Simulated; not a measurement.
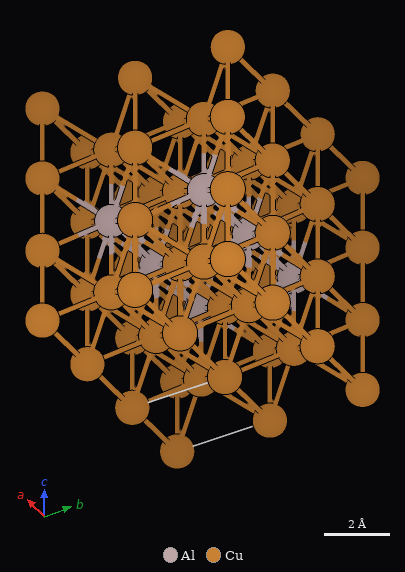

Starting structure of crystalline AlCu5 (a generated structure, set up in Pmmm) (coarse preliminary run). Style: ball-and-stick. Shown: the cell of the calculation, repeated 3 × 2 × 1 with one cell outlined, from a free direction.

Method: DFT PBE, scalar-relativistic, plane waves, PAW.

The input:
```yaml
crystal:
  lattice:
    - [2.7711390719, 0.0, 0.0]
    - [0.0, 3.3444061864, 0.0]
    - [0.0, 0.0, 8.0171276263]
  atoms:
    - { symbol: Al, position: [0.5, 0.5, 0.5] }
    - { symbol: Cu, position: [0.5, 0.5, 0.836411484] }
    - { symbol: Cu, position: [0.0, 0.0, 0.6707069665] }
    - { symbol: Cu, position: [0.0, 0.0, 0.3292930335] }
    - { symbol: Cu, position: [0.5, 0.5, 0.163588516] }
    - { symbol: Cu, position: [0.0, 0.0, 0.0] }
basis:
  ecutwfc: 420
kpoints:
  mp_grid: { grid: [6, 6, 2] }
hamiltonian:
  xc: pbe
scf:
  occupations: { method: gaussian, width: 0.1 }
  lower_state_search: "off"
output:
  forces: true
  stress: true
  eigenvalues: true
relax:
  adjacent_minimum: "off"
  f_tol: 0.04
  max_steps: 70
  cell: { stress_tol: 0.4 }
```

Launched with:
```bash
dft run input.yaml --threads 4 --pin off --max-ram 8192MiB --backend cpu --events-out ev --progress --plain --runs-dir out
```

> Predict the outcome.

The largest moves relative to the cell, 0.016 Å, are those of Cu3 and Cu4. Cu3 goes along +c. Al stays in place. The volume changes by −0.1 %, with a 2.771 → 2.772 Å (0.0 %), b 3.344 → 3.324 Å (−0.6 %), c 8.017 → 8.060 Å (+0.5 %). Among the contacts that change: Cu3–Cu4 2.737 → 2.784 Å, Al1–Cu2 2.697 → 2.720 Å, Cu2–Cu6 2.537 → 2.530 Å, Cu2–Cu3 2.546 → 2.539 Å. The space group stays Pmmm (No. 47). After 2 accepted moves (3 points after the start) the energy has fallen by 0.5 meV per atom. Largest force component: 0.088 eV/Å at the start, 0.012 eV/Å at the end. Pressure: −0.08 GPa at the start and 0.03 GPa at the end. At 1 point the geometry stayed and the basis and grid were re-selected for the new cell (energy shift of less than 0.05 meV per atom at most each time). The run took 16 s on 4 threads of Intel(R) Xeon(R) Platinum 8259CL CPU @ 2.50GHz (Skylake/Cascade Lake) (shared host), peak memory 0.54 GiB.

The structure at the end:

```
Al Cu
1.0
     2.77196    0.00000    0.00000
     0.00000    3.32360    0.00000
     0.00000    0.00000    8.06047
Al Cu
1 5
Direct
  0.50000 0.50000 0.50000
  0.50000 0.50000 0.83744
  0.00000 0.00000 0.67270
  0.00000 0.00000 0.32730
  0.50000 0.50000 0.16256
  0.00000 0.00000 0.00000
```

Limits of the set-up: the k-point mesh may be coarse for a cell with partly filled bands.
